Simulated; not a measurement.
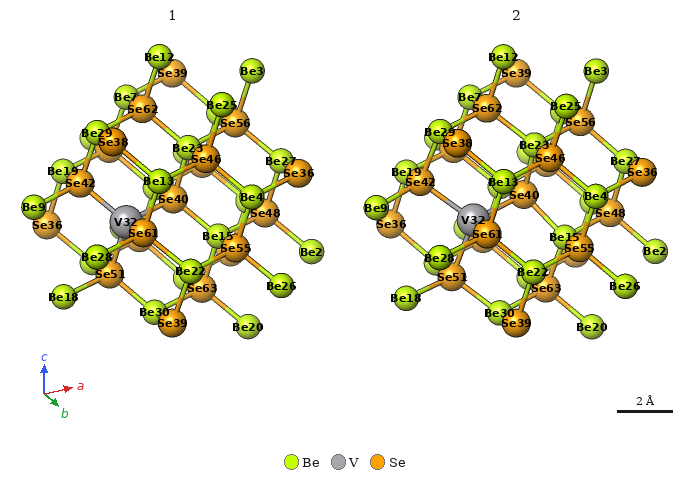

Two geometries of a defect cell of composition Be$_{31}$VSe$_{32}$, drawn at one scale. One is the start of a relaxation, the other its converged end. A ball-and-stick model of the atoms within 5.8 Å of the atom that moves most (axes of the cell of the calculation (origin shifted)), seen from a free direction.

All numbers below come from DFT, PBEsol, PAW, plane waves. (plane-wave cutoff 420 eV; k-point mesh 1 × 1 × 1; mesh shifted by (0.25, 0.25, 0.25); collinear spin; atoms relaxed in a fixed cell; force threshold 0.03 eV/Å; at most 80 steps)

Question: Which one is relaxed?

Answer: Structure 2 is the relaxed one. The atom that moves furthest is a Se atom (0.33 Å roughly along [1 1 1]). By element the largest moves are Se 0.33 Å, V 0.15 Å, Be 0.13 Å. The cell doesn't change. Among the contacts that change: Se–V 2.221 → 2.423 Å, Se–V 2.231 → 2.410 Å, Se–V 2.255 → 2.425 Å, Be–Se 2.300 → 2.219 Å. Bond angles that change, for instance: Se–Be–Se 110.2° → 101.1°, Be–Se–V 110.6° → 102.3°, Se–Be–Se 107.8° → 101.1°. The energy falls by 1.266 eV per cell of the calculation in 4 geometry steps. Largest force component: 2 eV/Å at the start, 0.017 eV/Å at the end. Cost: 7.2 s on 1 × NVIDIA GB200 with 8 threads of Arm Neoverse-V2, peak memory 2.1 GiB.
